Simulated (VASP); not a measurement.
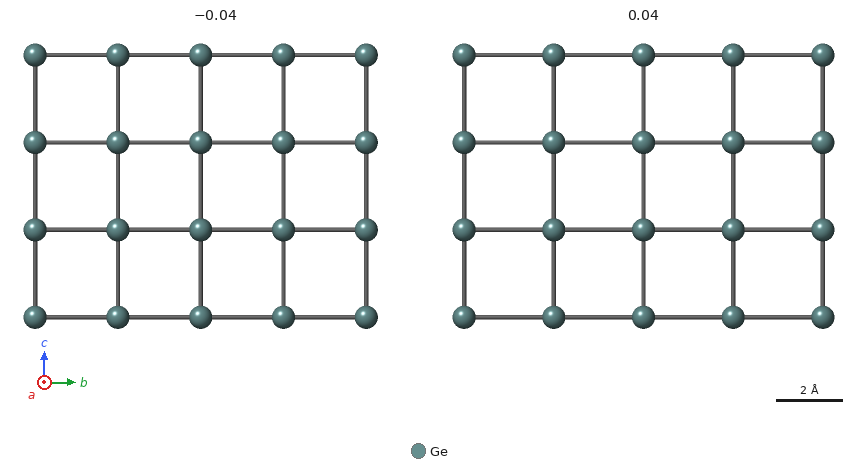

A crystal of Ge (a generated structure, set up in P4/mmm), held at several strains, with the atoms relaxed (per unit of the tabulated number the cell is strained by 1.0 along b, 1.0 along a). The picture shows the first and the last member. A ball-and-stick model of the cell of the calculation, repeated 1 × 2 × 3 with one cell outlined, seen along the a axis.

Computed with VASP 6.6.1: PBE, VASP PAW PBE potentials, recommended. Settings: plane-wave cutoff 520 eV; k-point mesh 5 × 5 × 10; occupations fermi-dirac; smearing width 0.05 eV; no spin polarisation.

| strain | energy (meV/atom) |
| --- | --- |
| −0.04 | 37.12 |
| −0.02 | 7.64 |
| −0.01 | 1.42 |
| 0.0 | 0.00 |
| 0.01 | 2.51 |
| 0.02 | ? |
| 0.04 | 23.47 |

> One row is withheld. What does the calculation give there?

A parabola through three neighbouring rows (0.0, 0.01, 0.04) gives, with Lagrange weights, (−0.5000)(0.00) + (1.3333)(2.51) + (0.1667)(23.47) = 7.26 meV/atom. The calculation gives 7.48 meV/atom. The estimate is 0.22 meV/atom too low. From the first member to the last: Ge–Ge 2.515 → 2.725 Å.

The whole series:

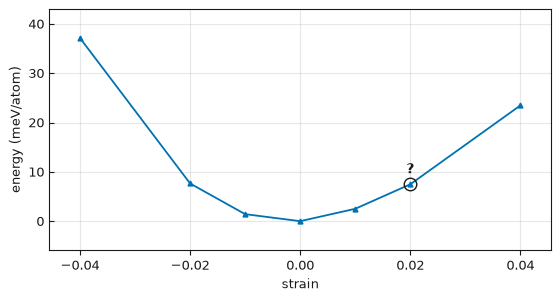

Timing: 7 timed runs behind this (PBE relaxation; inputs of 3 atoms) took 52 to 67 s of wall time each (median 56 s), on one MPI rank of Intel Xeon Platinum 8488C (Sapphire Rapids). Launch command: `mpirun -np 1 vasp_std > vasp.out`. The hosts were shared with other jobs, which can slow a run.
